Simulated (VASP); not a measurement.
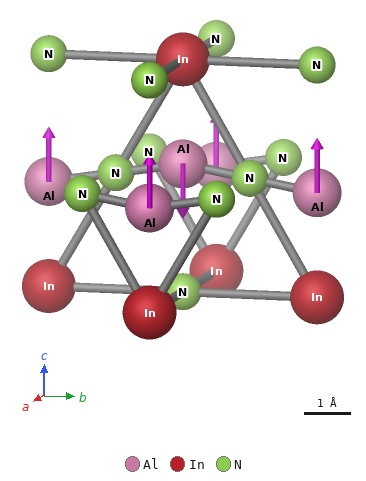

A relaxation of solid Al$_{2}$InN$_{3}$ (a generated structure, set up in Fmmm). The starting structure is drawn; purple arrows show the displacements (the part carried along by the change of the cell is left out), at their true length.

The picture is a ball-and-stick view of the atoms within 4.2 Å of the atom that moves most (axes of the conventional cell (4 times the calculation's cell)), seen slightly off an axis. Lengths and directions refer to the drawn axes.

The run lets cell and atoms move.

These are results of VASP 6.6.1, Kohn-Sham DFT of a periodic cell, PBE, VASP PAW PBE potentials, recommended, not measurements.

Input
```
SYSTEM = Al2InN3
PREC = Normal ; ENCUT = 520
EDIFF = 1E-4 ; ISMEAR = 0
SIGMA = 0.15 ; LREAL = .FALSE.
LASPH = .TRUE. ; NELM = 60
ALGO = Fast ; ISIF = 3
LWAVE = .FALSE. ; LCHARG = .FALSE.
GGA = PE ; IBRION = 2
NSW = 24 ; EDIFFG = -0.08
```

Command:
```bash
cat potpaw_PBE.64/Al/POTCAR potpaw_PBE.64/In_d/POTCAR potpaw_PBE.64/N/POTCAR > POTCAR
mpirun -np 1 vasp_std > vasp.out
```

> What happened in the run?

The largest moves relative to the cell, 1.22 Å, are those of Al atoms. N and In stay in place. The drawn cell changes as follows: a 5.812 → 4.981 Å (−14.3 %), b 6.066 → 6.111 Å (+0.7 %), c 10.306 → 11.032 Å (+7.0 %); the volume changes by −7.6 %. Some distances before and after: Al–In 2.320 → 3.706 Å, Al–N 2.834 → 1.810 Å, In–N 2.906 → 2.490 Å, Al–N 1.538 → 1.798 Å. New bonds form: Al–N (2.83 → 1.81 Å). Among the angles between lasting bonds that change: N–Al–N 160.8° → 116.4°. The space group stays Fmmm (No. 69). After 21 geometry steps the energy has fallen by 11.099 eV per cell of the calculation. Largest force component: 1.6 eV/Å at the start, 0.025 eV/Å at the end. The pressure goes from 40.93 to 0.29 GPa. At step 1 the optimiser overshot: the energy rose above the start, and later steps came back.

Timing: the PBE cell relaxation behind this (6 atoms in its input) took 6.1 min of wall time on one MPI rank of Intel Xeon Platinum 8488C (Sapphire Rapids). The host was shared, so the time is rough.
